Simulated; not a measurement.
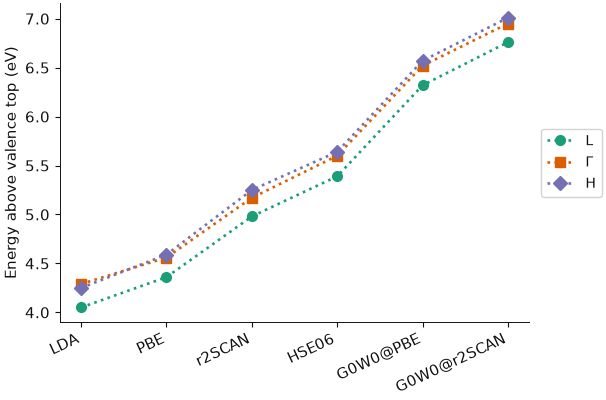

Lowest conduction level at each named k point, counted from the valence-band top at M, by several methods on one cell of NiAs-type LiH, space group P6_3/mmc, 4 atoms in the cell, relaxed with r2SCAN; a = 2.782 Å, c = 4.873 Å (hexagonal axes). All runs are without spin-orbit coupling and carry no moments. In some of the methods the smallest gap lies off these points.

> Does G0W0@r2SCAN shift these levels rigidly from r2SCAN?

The shifts are +1.78 eV at L, +1.78 eV at Γ and +1.76 eV at H, and at points that aren't plotted +1.76 eV (A) and +1.82 eV (M): over the named points that both runs hold, a spread of 0.06 eV on a mean of 1.78 eV, so one shift describes them well.

> How do the methods rank at L?

From low to high: LDA 4.05, PBE 4.36, r2SCAN 4.98, HSE06 5.39, G0W0@PBE 6.32, G0W0@r2SCAN 6.76 eV.

> Do the methods agree on which of these conduction levels is lowest?

Yes: all put it at L.

| method | program | L (eV) | Γ (eV) | H (eV) |
| --- | --- | --- | --- | --- |
| LDA | unnamed code | 4.05 | 4.29 | 4.25 |
| PBE | unnamed code | 4.36 | 4.56 | 4.59 |
| r2SCAN | unnamed code | 4.98 | 5.17 | 5.25 |
| HSE06 | unnamed code | 5.39 | 5.60 | 5.64 |
| G0W0@PBE | unnamed code | 6.32 | 6.52 | 6.57 |
| G0W0@r2SCAN | unnamed code | 6.76 | 6.95 | 7.01 |

Settings. LDA: built-in PAW set, 12×12×6 k mesh, 420 eV cutoff, fixed occupations. PBE: built-in PAW set, 12×12×6 k mesh, 420 eV cutoff, Fermi-Dirac smearing of 0.02 eV. r2SCAN: built-in PAW set, 12×12×6 k mesh, 500 eV cutoff, fixed occupations. HSE06: built-in PAW set, 9×9×4 k mesh, 420 eV cutoff, fixed occupations. G0W0@PBE: PBE, built-in PAW set, 6×6×4 k mesh, 420 eV cutoff, fixed occupations, G0W0 with empty bands 122, screening cutoff 140 eV and frequency treatment contour deformation. G0W0@r2SCAN: r2SCAN, built-in PAW set, 6×6×4 k mesh, 500 eV cutoff, fixed occupations, G0W0 with empty bands 122, screening cutoff 140 eV and frequency treatment contour deformation.

These are six of the 11 methods that were run on this cell. The usual form of LiH is rocksalt. LDA, r2SCAN, HSE06 and G0W0@r2SCAN: the PAW data sets were made with another functional. LDA, GGA and most meta-GGA functionals understate gaps. G0W0@PBE and G0W0@r2SCAN: the k mesh is coarse, so the values aren't converged. Over all k points computed the smallest gap is 4.01 eV in LDA, 4.31 eV in PBE, 4.94 eV in r2SCAN and 5.34 eV in HSE06, from the valence top at M to the conduction bottom at a point off the named ones, and such a mesh can miss a smaller one. The GW values are at finite bands, cutoffs and mesh, short of the basis limit.

Time and hardware: 6 timed runs behind this (inputs of 4 atoms) took 3 s to 3.9 min of wall time each (median 14 s), on 2 threads of Intel Xeon Platinum 8259CL (Skylake/Cascade Lake) or Intel Xeon at 2.5 GHz (Skylake/Cascade Lake). Of these: LDA single point, 3 s; PBE band structure, 5.7 s; r2SCAN single point, 10 s; HSE06 single point, 3.9 min. Launch command of the longest: `dft run input.yaml --threads 2 --pin off --max-ram 2211MiB --backend cpu --events-out ev --progress --plain --runs-dir out`. Each time covers all that its run computed. The hosts were shared, so the times are rough. The program was a development build.
